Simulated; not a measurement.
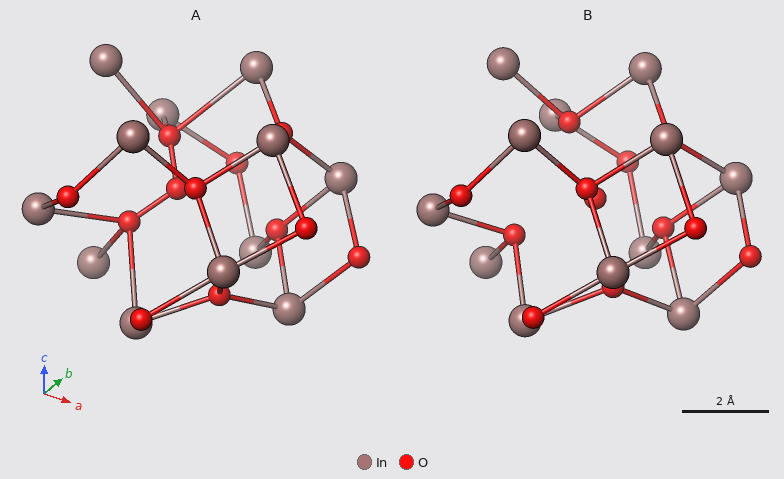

Two geometries of a defect cell of composition In₃₁O₄₉, drawn at one scale. One is the start of a relaxation, the other its converged end. Style: ball-and-stick. Shown: the atoms within 4.2 Å of the atom that moves most (axes of the cell of the calculation (origin shifted)), from a free direction.

Theory: DFT, PBEsol, PAW, plane waves. (plane-wave cutoff 420 eV; k-point mesh 1 × 1 × 1; mesh shifted by (0.25, 0.25, 0.25); collinear spin; atoms relaxed in a fixed cell; force threshold 0.03 eV/Å; at most 80 steps)

**Which of the two is the end point?**

Structure A is the relaxed one. The atom that moves furthest is an O atom (0.75 Å along −a). Largest moves by element: O 0.75 Å, In 0.19 Å. The cell stays as it was. Some distances before and after: O–O 2.140 → 1.374 Å, In–O 2.182 → 2.595 Å, In–O 2.234 → 2.597 Å, In–O 2.168 → 2.425 Å. New bonds form, among them: O–O (2.13 → 1.37 Å), O–O (2.14 → 1.37 Å). Among the angles between lasting bonds that change: In–O–In 100.9° → 90.4°, In–O–In 99.9° → 89.8°, In–O–In 99.4° → 90.4°. After 10 geometry steps the energy has fallen by 3.620 eV per cell of the calculation. The largest force component goes from 1.6 to 0.0099 eV/Å. The program noted that the starting moments weren't kept.

Timing: the PBEsol relaxation behind this (80 atoms in its input) took 26 s of wall time on one NVIDIA GB300 GPU, with 8 threads of Arm Neoverse V2. Launch command: `dft run in.yaml --threads 8 --pin off --max-ram 118750MiB --runs-dir r --events-out ev --progress --plain --backend cuda --devices 0,`. The host was shared, so the time is rough. The program was a development build.
